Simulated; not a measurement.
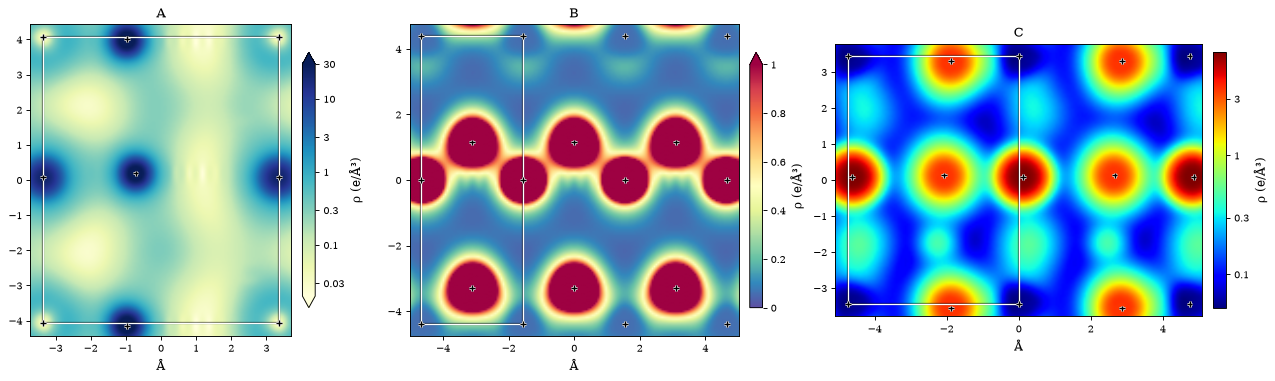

The valence charge density (pseudo) of 3 systems, each on a plane through atoms (crosses mark nuclei in the plane).

Theory: DFT, PBE0, plane waves, PAW.

System 1: Al$_{3}$GaN$_{4}$, the (010) plane of the conventional cell. Space group Amm2; started from the ordered alloy on zincblende lattice prototype, which need not be the ambient phase.

System 2: Ga$_{2}$SbP, the (11̄0) plane of the conventional cell. Space group Pmc2₁; started from the ordered alloy on wurtzite lattice prototype, which need not be the ambient phase.

```xyz
8
Lattice="4.0767 0.0000 0.0000 0.0000 7.0685 0.0000 0.0000 0.0000 6.7256" Properties=species:S:1:pos:R:3 pbc="T T T"
P     0.0000    4.6558    0.0036
Sb    2.0383    1.2050    0.0075
Sb    2.0383    5.8635    3.3703
P     0.0000    2.4127    3.3664
Ga    0.0000    4.5706    2.3897
Ga    2.0383    1.3356    2.6433
Ga    2.0383    5.7329    6.0061
Ga    0.0000    2.4979    5.7524
```

System 3: ScAlN$_{2}$, the (11̄0) plane of the conventional cell. Space group Pmn2₁; started from the ordered alloy on wurtzite lattice prototype, which need not be the ambient phase.

**Match each panel to its system.**

Panel A is system 2, Ga$_{2}$SbP: the plane holds P, Sb and Ga. Ga–P (2.39 Å): the density is about 0.52 e/Å³ at the midpoint. Panel B is system 1, Al$_{3}$GaN$_{4}$: the plane holds Al, Ga and N. Al–N (1.91 Å): ρ is about 0.68 e/Å³ halfway. Panel C is system 3, ScAlN$_{2}$: the plane holds Al, Sc and N. Al–N (1.89 Å): ρ at the midpoint is about 0.69 e/Å³.

Timing: 3 timed runs behind this (PBE0 single point; inputs of 8 atoms) took 43 to 55 s of wall time each, on 4 threads of AMD EPYC 9R45 (Zen 5) or Intel Xeon 6975P-C (Granite Rapids). Launch command: `dft run input.yaml --threads 4 --pin off --max-ram 6451MiB --backend cpu --events-out ev --progress --plain --runs-dir out`. The hosts were shared with other jobs. The program was a development build.
